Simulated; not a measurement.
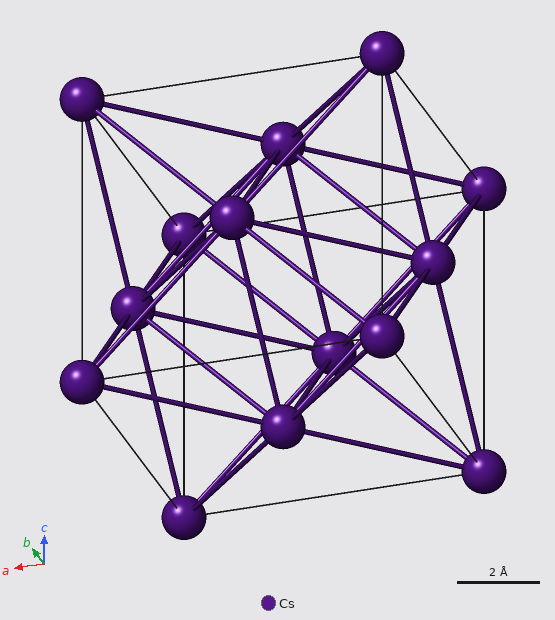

Shown here is a ball-and-stick view of the crystal, taken from a general direction. The lines enclose the conventional unit cell; boundary atoms appear with their images.

Cs, space group Fm-3m (No. 225), a = 7.79 Å, b = 7.79 Å, c = 7.79 Å, α = 90.00°, β = 90.00°, γ = 90.00°.

Level of theory: DFT HSE06, scalar-relativistic, plane waves, PAW. Settings were E_cut = 420 eV, k-points about 0.23 Å⁻¹ apart, Gaussian smearing of 0.05 eV, no spin polarisation.

How large a gap does the method give, if there is one?

Answer. No gap: in this calculation bands cross the Fermi level.

What is the pressure at this volume?

Answer. The computed pressure is 0.1 GPa, close to zero.

Starting structure: a structure type filled with this element by a generator (whether the element takes this form wasn't checked). The cell was then set to another volume. It was run through an electronic-structure code as a DFT input.

Run time: the HSE06 single point behind this needed 18 s (wall time) on 4 threads (processor not recorded). The program was a development build.
